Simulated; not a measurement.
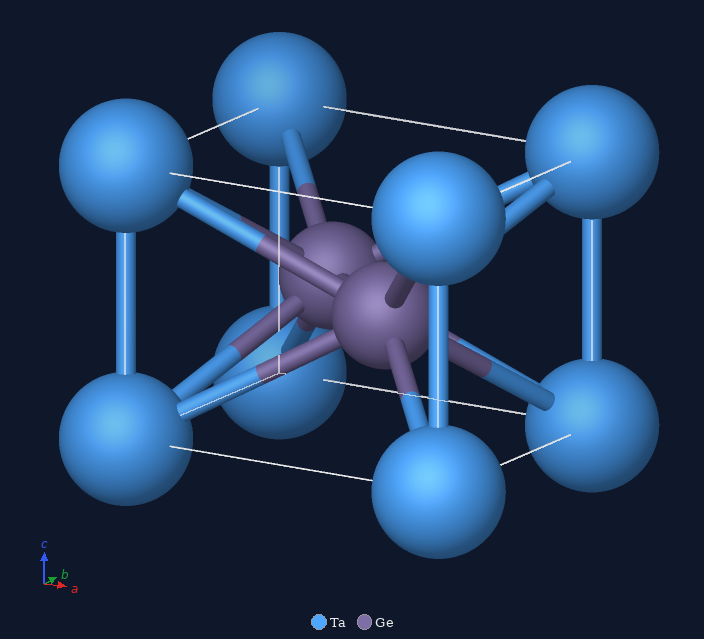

We look at a ball-and-stick model of the crystal slightly off an axis. The lines enclose the conventional unit cell; boundary atoms appear with their images. Cell: a = 4.68 Å, b = 4.68 Å, c = 2.72 Å, α = 90.00°, β = 90.00°, γ = 120.00°.

Provenance: a structure type filled with these elements by a generator (whether the compound takes this form wasn't checked). Earlier steps of the study may have refined or changed the cell and positions. The program was used for an electronic-structure calculation on it.

### What structure is drawn here?

The solid is TaGe2. The symmetry is that of P6/mmm (No. 191), on a primitive hexagonal lattice. The prototype is AlB₂ type. Counting shared atoms by their share gives 1 Ta, 2 Ge, or 3 atoms. Each Ta is bonded to twelve Ge and two Ta (about 3.0 Å to Ge, 2.7 Å to Ta). The Ge atoms are each bonded to six Ta and five Ge (about 3.0 Å to Ta, 2.7 Å to Ge). The bonds build a three-dimensional framework.

Theory: DFT PBE, scalar-relativistic, plane waves, PAW. Numerical settings: 420 eV cutoff, k-points on a 12×12×18 grid, Gaussian smearing of 0.1 eV, no spin polarisation.

### What is the electronic character?

A metal: bands cross the Fermi level.

### What are the atomic charges by Bader's partition?

Ta +0.71 e; Ge -0.36 e.

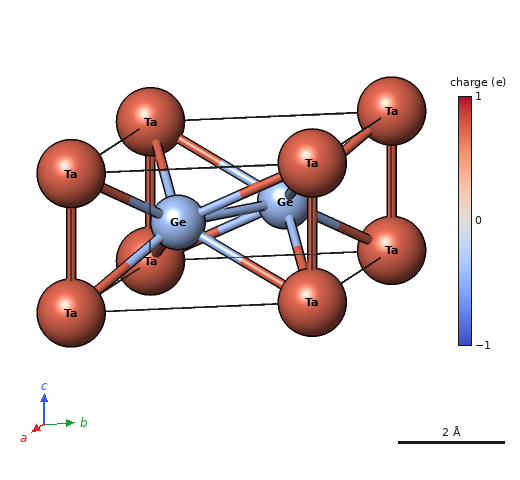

The atoms coloured by those charges. The run's cell of 3 atoms is drawn.

### Does this geometry sit at a stationary point of the energy?

Yes. All forces vanish to within 0.01 eV/Å. The pressure is 0.0 GPa, close to zero.

Timing: the PBE single point behind this (3 atoms in its input) took 1.8 min of wall time on one thread of Intel Xeon Platinum 8259CL (Skylake/Cascade Lake). Launch command: `dft run input.yaml --threads 1 --pin off --max-ram 2048MiB --backend cpu --events-out ev --progress --plain --runs-dir out`. The host was shared, and the program was a development build.
